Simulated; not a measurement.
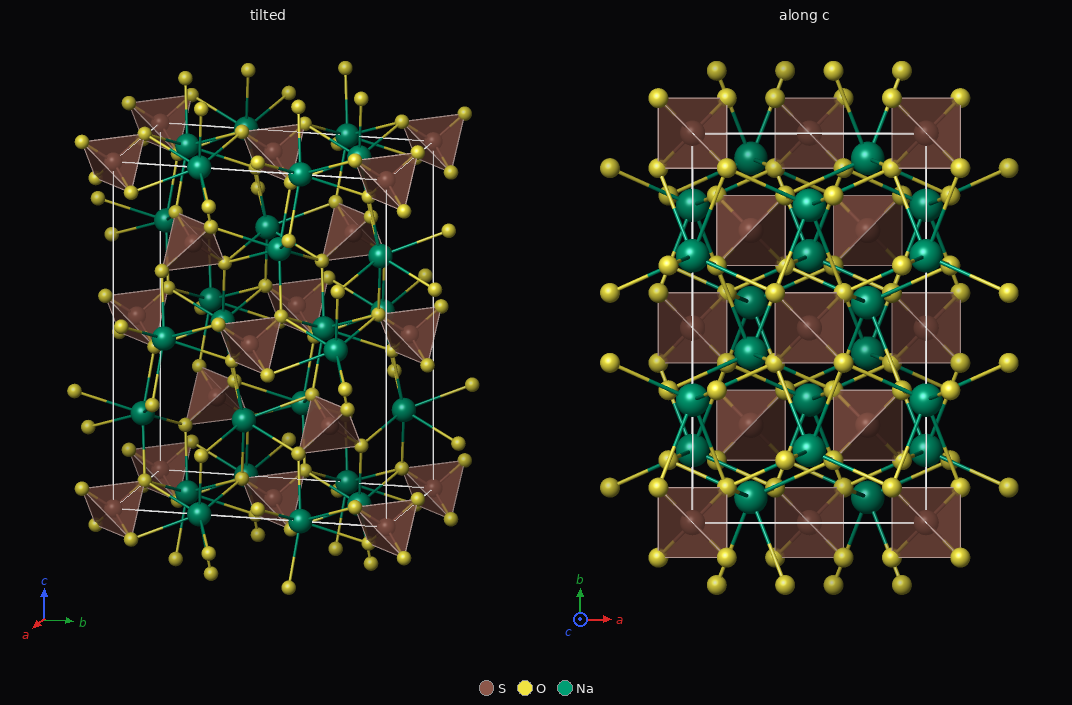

Polyhedral drawing of the structure, looking slightly off an axis and along the c axis. One conventional unit cell is framed, with atoms on its boundary repeated. Some neighbours outside the box are added. Cell: a = 5.88 Å, b = 9.81 Å, c = 12.32 Å, α = 90.00°, β = 90.00°, γ = 90.00°.

The structure comes from a generated cell, made by putting these elements into a known structure type (the compound may or may not exist in this form). The geometry is the end of a relaxation with DFT, PAW plane waves, PBEsol.

**Characterise what is shown.**

The formula is Na₂SO₄. The lattice is face-centred orthorhombic and the space group Fddd (No. 70). It has 56 atoms to the cell (16 Na, 8 S, 32 O). Within bonding distance, the neighbour counts come to Na 6, S 4 and O 4.

Electronic-structure method: unnamed code, DFT, PAW plane waves, PBEsol. Parameters: a basis cut at 420 eV, k-points about 0.33 Å⁻¹ apart, Fermi-Dirac smearing of 0.1 eV, no spin polarisation.

**Metal or not?**

An insulator at this level, with a gap of 5.10 eV on the k-mesh.

**How charged are the atoms, by the Bader scheme?**

Na +0.89 e; S +3.85 e; O -1.41 e.

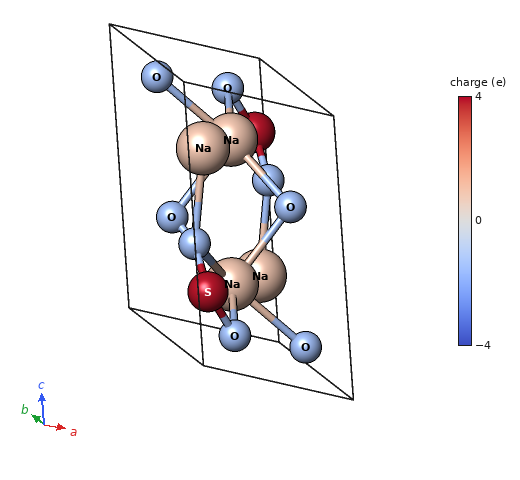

The atoms coloured by those charges. The run's cell of 14 atoms is drawn, so axes and origin can differ from the first picture.

**Does this geometry sit at a stationary point of the energy?**

Yes. All forces vanish to within 0.01 eV/Å. The pressure is 0.0 GPa, close to zero.

Timing: the run behind this (14 atoms in its input) took 2.3 min on 2 threads of Arm Neoverse V1. Command: `dft run input.yaml --threads 2 --pin off --max-ram 3584MiB --backend cpu --events-out ev --progress --plain --runs-dir out`. The host was shared with other jobs. The program was a development build.
